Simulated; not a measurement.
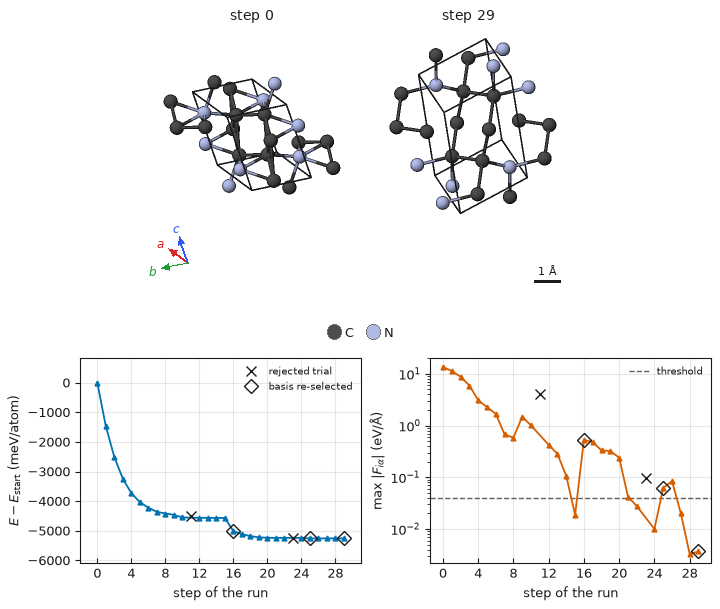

First and last geometry of a relaxation of a crystal of C2N (a generated structure, set up in P-1) (coarse preliminary run), with the history of the run. Style: ball-and-stick. Shown: the cell of the calculation, from a free direction.

Method: DFT PBE, scalar-relativistic, plane waves, PAW. (plane-wave cutoff 420 eV; k-point mesh 8 × 6 × 6; occupations gaussian; smearing width 0.1 eV; no spin polarisation; cell and atoms relaxed; force threshold 0.04 eV/Å; at most 70 steps)

**Read the history and describe the run.**

It converged. The largest moves relative to the cell, 0.88 Å, are those of N atoms. By element the largest moves are N 0.88 Å, C 0.44 Å. The volume changes by +80.7 %, with a 2.328 → 2.634 Å (+13.2 %), b 2.796 → 3.656 Å (+30.7 %), c 3.481 → 4.409 Å (+26.7 %), α 70.4° → 90.9°, β 79.0° → 73.8°, γ 86.5° → 111.1°. Near-neighbour distances that change, for instance: C–N 1.746 → 3.445 Å, N–N 1.726 → 3.299 Å, C–N 1.587 → 2.899 Å, C–C 2.021 → 3.320 Å. Near contacts open: C–N (1.45 → 2.56 Å). Among the angles between lasting bonds that change: C–C–N 62.9° → 114.7°, C–C–C 72.2° → 113.1°, C–N–C 89.7° → 122.0°. The space group stays P-1 (No. 2). After 24 accepted moves (29 points after the start) the energy has fallen by 5258 meV per atom. Largest force component: 14 eV/Å at the start, 0.0037 eV/Å at the end. The pressure goes from 539.85 to 0.03 GPa. The line search rejected the trial steps at points 11, 23 of the run, counted from 0. At 3 points the geometry stayed and the basis and grid were re-selected for the new cell (energy shift of 444 meV per atom at most each time). Cost: 2.6 min on 1 thread of Arm Neoverse V1, on a shared host, peak memory 0.36 GiB.
